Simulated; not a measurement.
## Geometry relaxation, with input and output: As (part 1 of 2)

The run: geometry relaxation of As (Cmce, 4 atoms in the cell). Method and program: DFT PBE+D3(BJ), scalar-relativistic, plane waves, PAW, no spin polarisation.

The structure was built on a prototype by a generator; it need not be a known phase. Figures and captions count atoms from 1; the log counts them from 0 in places.

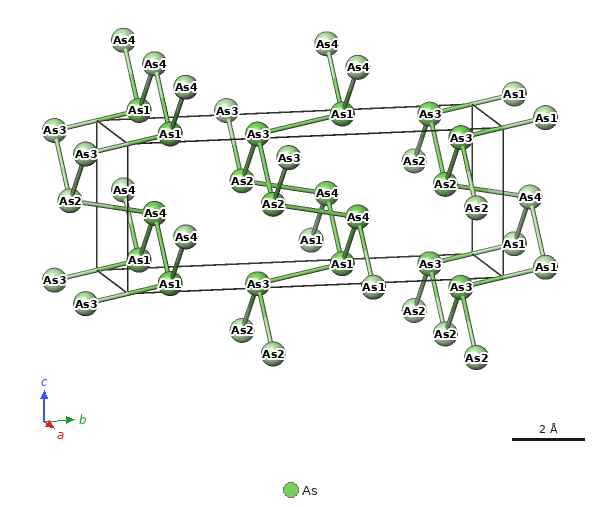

**Figure 1.** The input geometry (ball-and-stick view of the cell 2 times as large as that of the calculation, set on its symmetry axes, seen slightly off an axis; neighbours outside the cell are drawn fainter; atoms are numbered from 1 in the order of the input). Near neighbours in the crystal (not all of them lie inside the picture): As has 3 As at 2.49 to 2.51 Å.

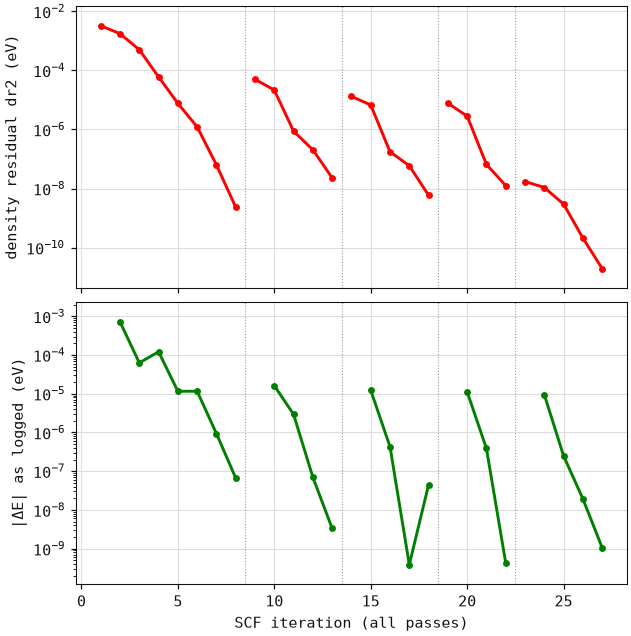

**Figure 2.** Convergence of the self-consistent field: density residual dr2 and size of the energy change against the SCF iteration. The dotted lines part the SCF passes of the relaxation: geometry steps, rejected trials and re-solves on a re-selected basis. The 5 passes take 4 to 8 iterations each, 27 in all.

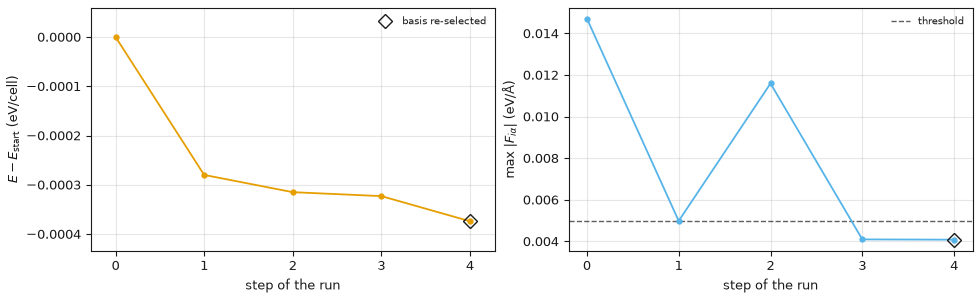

**Figure 3.** Progress of the relaxation, step by step (the first geometry is step 0 here and step 1 in the log).

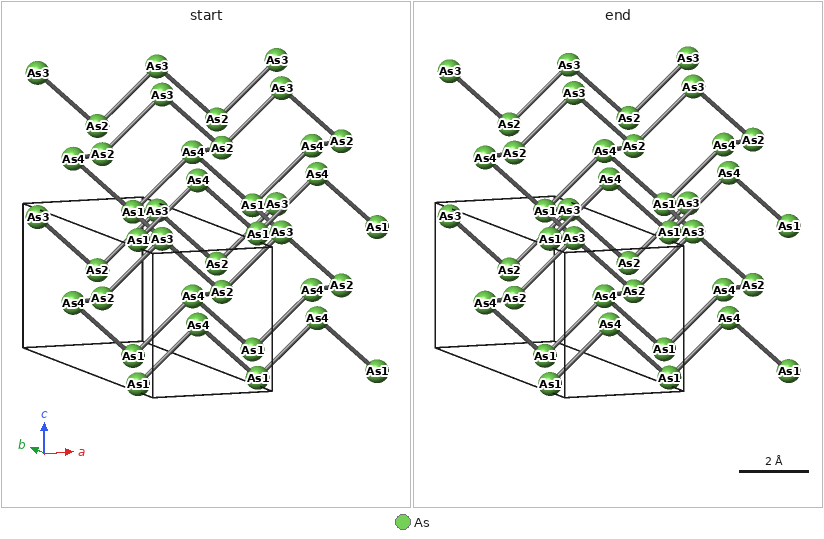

**Figure 4.** Before (left) and after (right) the relaxation, at one scale (ball-and-stick view of the cell 2 times as large as that of the calculation, set on its symmetry axes, repeated 2 × 1 × 2, seen slightly off an axis). The largest moves relative to the cell, 0.005 Å, are those of As1, As2, As3 and As4. Cell: a 3.743 → 3.735 Å (−0.2 %), b 10.838 → 10.831 Å (−0.1 %), c 4.274 → 4.301 Å (+0.7 %). Volume +0.4 %. The space group stays Cmce (No. 64). The energy falls by 0.3 meV per cell of the calculation in 3 geometry steps. The largest force component goes from 0.015 to 0.0041 eV/Å. Pressure: 0.01 GPa at the start and 0.01 GPa at the end. A last SCF at the same geometry on a re-selected plane-wave basis shifts the energy by −0.1 meV per cell of the calculation. (Atoms are counted from 1 in the order of the input.)

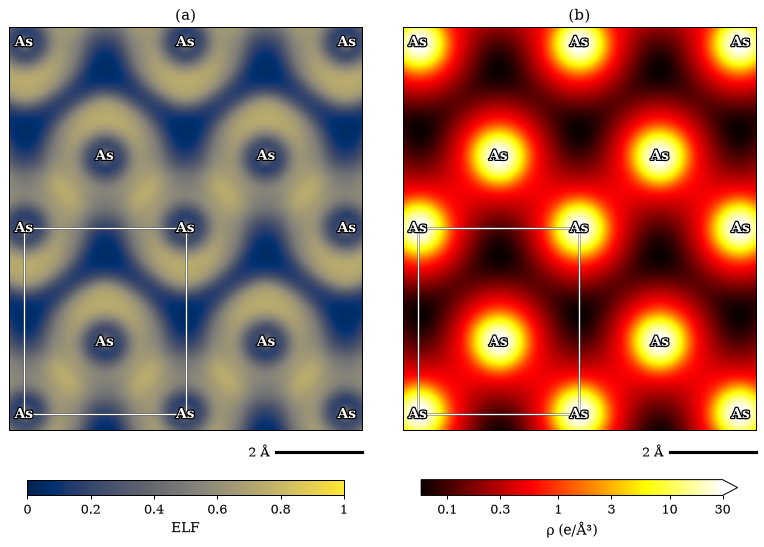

**Figure 5.** (a) ELF; (b) valence charge density (pseudo) on the (010) plane of the conventional cell. The section cuts through As sites. As–As (2.51 Å): ρ at the midpoint is about 0.51 e/Å³; the ELF peaks at about 0.75 between the atoms, which marks a shared electron pair. Away from the nuclei the density in this plane falls to 0.06 e/Å³ at its lowest. The plotted fields are those of the smooth pseudo-waves, so they aren't physical inside the PAW spheres.

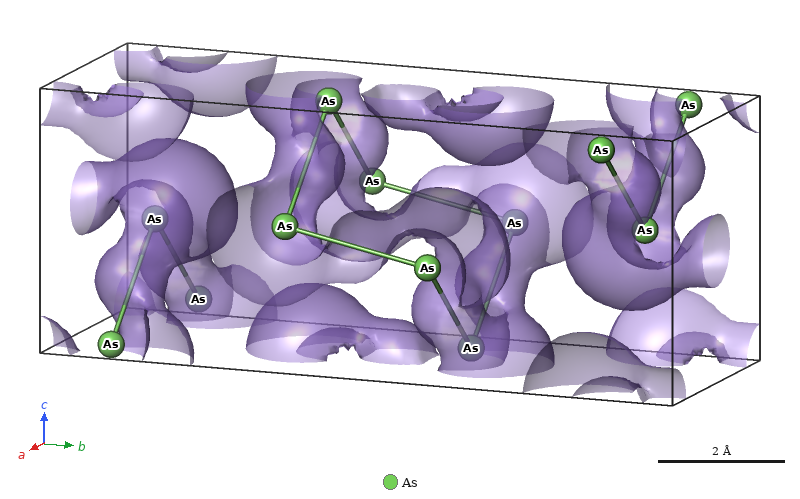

**Figure 6.** Isosurface of the ELF at 0.6 (purple), seen slightly off an axis. Only the valence region is drawn (cores and ρ < 0.01 e/Å³ removed). Sticks mark near contacts. The outline is the cell set on symmetry axes. Profiles from the grid: As–As (2.49 Å): the ELF peaks at about 0.75 between the atoms, which marks a shared electron pair.

The input and output of the run follow.

## The input
```yaml
crystal:
  lattice:
    - [1.8713186514, -5.4189748352, 0.0]
    - [1.8713186514, 5.4189748352, 0.0]
    - [0.0, 0.0, 4.2735193875]
  atoms:
    - { symbol: As, position: [0.8872641538, 0.1127358462, 0.0546996669] }
    - { symbol: As, position: [0.6127358462, 0.3872641538, 0.5546996669] }
    - { symbol: As, position: [0.1127358462, 0.8872641538, 0.9453003331] }
    - { symbol: As, position: [0.3872641538, 0.6127358462, 0.4453003331] }
basis:
  ecutwfc: 420
kpoints:
  mp_grid: { grid: [12, 12, 10] }
hamiltonian:
  xc: pbe
  dispersion: d3bj
scf:
  occupations: { method: gaussian, width: 0.1 }
output:
  forces: true
  stress: true
  eigenvalues: true
  write_density: true
  write_potential: true
  elf: true
  volumetric_format: npy
relax:
  adjacent_minimum: "off"
  f_tol: 0.005
  max_steps: 80
  cell: { stress_tol: 0.05 }
```

Command:
```bash
dft run input.yaml --threads 4 --pin off --max-ram 10240MiB --backend cpu --events-out ev --progress --plain --runs-dir out
```

## Log
```
Engine: dft, x86_64-unknown-linux-gnu
Pseudopotentials: kind: paw
Pseudopotential: As, paw, valence charge 15, recommended cutoff 420 eV (normal), As.paw
Functional definition: PBE
  parameter kappa = 0.804
  parameter beta = 0.06672455060314922
  exchange = pbe_x(kappa = kappa, mu = beta*pi^2/3)
  correlation = pbe_c(beta = beta)
Crystal: 4 atoms, lattice volume = 86.672 Å³
Basis set: ecut = 420 eV, 1683 PW (Γ), exchange–correlation on 80×80×60 points (8 copies of the dense FFT grid, shifted against one another)
Bands: 36, of which v1, the nominal top of the filled ones, is band 30 counted from 1 (29 counted from 0)
Symmetry: 8 space group operations
Space group: Cmce (ITA 64), of the structure as read, at distance tolerance 4.4e-5 Å
k-points: 258 of 1440
Non-local potential: As, projectors of the file, l = 0: 2, l = 1: 2, l = 2: 3, l = 3: 1
PAW form: soft (Blöchl's): semilocal exchange-correlation on the pseudo side does not see the compensation charge
PAW one-centre angular grid: As, 590 points (default); XC on 64 Gauss nodes
Initial density: superposition of atomic densities (neutral atoms: chi_scale 0, normalization atom), corrected by the library's trained network
Initial wavefunctions: pseudopotential atomic-orbital guess
Functional: x = pbe(κ = 0.804, μ = 0.2195149727645171), c = pbe(β = 0.06672455060314922)
SCF iter   1: F=—  HF=-19426.045784 eV  |F-HF|=—  |Δ(HF+E_count)|=         —  Δρ=1.51e-3  dr2=3.25e-3  ethr=1.77e-3  ⟨swp⟩=5.9  Hψ=35562  notcnv=0
preconditioner: auto → Kerker (q_TF=auto, 2.566 Å⁻¹)  [metal: Δε(μ)=0.002 eV  Ē_g=9.241 eV  σ=0.100 eV  W_gap=0.01  n_scr=26 (ndim 8)  ℏωp=17.8 eV  f_vac=0.000  D(μ)=0.25/eV (n_scr^D=0)]
SCF iter   2: F=—  HF=-19426.045066 eV  |F-HF|=—  |Δ(HF+E_count)|=   7.18e-4  Δρ=1.02e-3  dr2=1.75e-3  ethr=5.41e-6  ⟨swp⟩=2.0  Hψ=16529  notcnv=0
SCF iter   3: F=—  HF=-19426.045129 eV  |F-HF|=—  |Δ(HF+E_count)|=   6.29e-5  Δρ=4.09e-4  dr2=5.02e-4  ethr=2.92e-6  ⟨swp⟩=2.8  Hψ=16625  notcnv=0
SCF iter   4: F=—  HF=-19426.045008 eV  |F-HF|=—  |Δ(HF+E_count)|=   1.21e-4  Δρ=2.61e-4  dr2=6.00e-5  ethr=8.36e-7  ⟨swp⟩=2.0  Hψ=10645  notcnv=0
SCF iter   5: F=—  HF=-19426.044996 eV  |F-HF|=—  |Δ(HF+E_count)|=   1.16e-5  Δρ=7.40e-5  dr2=7.64e-6  ethr=1.00e-7  ⟨swp⟩=2.0  Hψ=16654  notcnv=0
SCF iter   6: F=—  HF=-19426.044984 eV  |F-HF|=—  |Δ(HF+E_count)|=   1.16e-5  Δρ=3.34e-5  dr2=1.22e-6  ethr=1.27e-8  ⟨swp⟩=2.0  Hψ=16653  notcnv=0
SCF iter   7: F=—  HF=-19426.044983 eV  |F-HF|=—  |Δ(HF+E_count)|=   9.35e-7  Δρ=8.57e-6  dr2=6.28e-8  ethr=1.67e-10  ⟨swp⟩=9.0  Hψ=63866  notcnv=0
SCF iter   8: F=-19426.044983 eV  HF=-19426.044983 eV  |F-HF|=1.51e-9  |Δ(HF+E_count)|=   6.64e-8  Δρ=1.50e-6  dr2=2.33e-9  ethr=1.05e-10  ⟨swp⟩=7.9  Hψ=61403  notcnv=0
SCF 1 converged in 8 iterations: F = -19426.044983 eV  dr2 = 2.33e-9
  greatest PAW one-centre occupation: 0.999 electrons in one spin orbital (limit 2), on the As atom at site 2 (counted from 0), in its partial waves of l = 2
relax step   1: F+E_penalty+E_count = -19426.04498330 eV  Δ(F+E_penalty+E_count) = +0.000e0 eV  max|allowed force component| = 1.471e-2 eV/Å  Δτ_max = 0.0000 Å  P = +0.008 GPa  Ω = 86.672 Å³  (8 SCF iters, dr2 threshold 1.00e-7 eV, accepted)
Crystal: 4 atoms, lattice volume = 86.918 Å³
Basis set: ecut = 420 eV, 1691 PW (Γ), exchange–correlation on 80×80×60 points (8 copies of the dense FFT grid, shifted against one another)
Initial density: handed on by an earlier stage of this run
Initial wavefunctions: those handed on with the density
iter 1 solved again at ethr=8.00e-8 eV; its pass at ethr=3.10e-3 eV (dr2=4.80e-5 eV) is discarded
SCF iter   1: F=—  HF=-19426.045282 eV  |F-HF|=—  |Δ(HF+E_count)|=         —  Δρ=2.83e-4  dr2=5.00e-5  ethr=8.00e-8  ⟨swp⟩=3.2  Hψ=44679  notcnv=0
preconditioner: auto → Kerker (q_TF=auto, 2.565 Å⁻¹)  [metal: Δε(μ)=0.016 eV  Ē_g=9.230 eV  σ=0.100 eV  W_gap=0.09  n_scr=26 (ndim 8)  ℏωp=17.8 eV  f_vac=0.000  D(μ)=0.24/eV (n_scr^D=0)]
SCF iter   2: F=—  HF=-19426.045266 eV  |F-HF|=—  |Δ(HF+E_count)|=   1.62e-5  Δρ=1.71e-4  dr2=2.15e-5  ethr=8.00e-8  ⟨swp⟩=1.0  Hψ=9288  notcnv=0
SCF iter   3: F=—  HF=-19426.045263 eV  |F-HF|=—  |Δ(HF+E_count)|=   2.93e-6  Δρ=2.81e-5  dr2=8.72e-7  ethr=3.58e-8  ⟨swp⟩=2.0  Hψ=10942  notcnv=0
SCF iter   4: F=—  HF=-19426.045263 eV  |F-HF|=—  |Δ(HF+E_count)|=   6.96e-8  Δρ=1.38e-5  dr2=2.04e-7  ethr=1.45e-9  ⟨swp⟩=2.0  Hψ=17031  notcnv=0
SCF iter   5: F=-19426.045263 eV  HF=-19426.045263 eV  |F-HF|=2.85e-9  |Δ(HF+E_count)|=   3.33e-9  Δρ=4.40e-6  dr2=2.30e-8  ethr=1.43e-10  ⟨swp⟩=8.0  Hψ=59330  notcnv=0
SCF 2 converged in 5 iterations: F = -19426.045263 eV  dr2 = 2.30e-8
relax step   2: F+E_penalty+E_count = -19426.04526285 eV  Δ(F+E_penalty+E_count) = -2.795e-4 eV  max|allowed force component| = 4.982e-3 eV/Å  Δτ_max = 0.0028 Å  P = -0.033 GPa  Ω = 86.918 Å³  energy of the carried Pulay correction = -3.603e-5 eV  (5 SCF iters, dr2 threshold 8.57e-8 eV, accepted)
Crystal: 4 atoms, lattice volume = 86.875 Å³
iter 1 solved again at ethr=2.13e-8 eV; its pass at ethr=3.10e-3 eV (dr2=1.28e-5 eV) is discarded
```
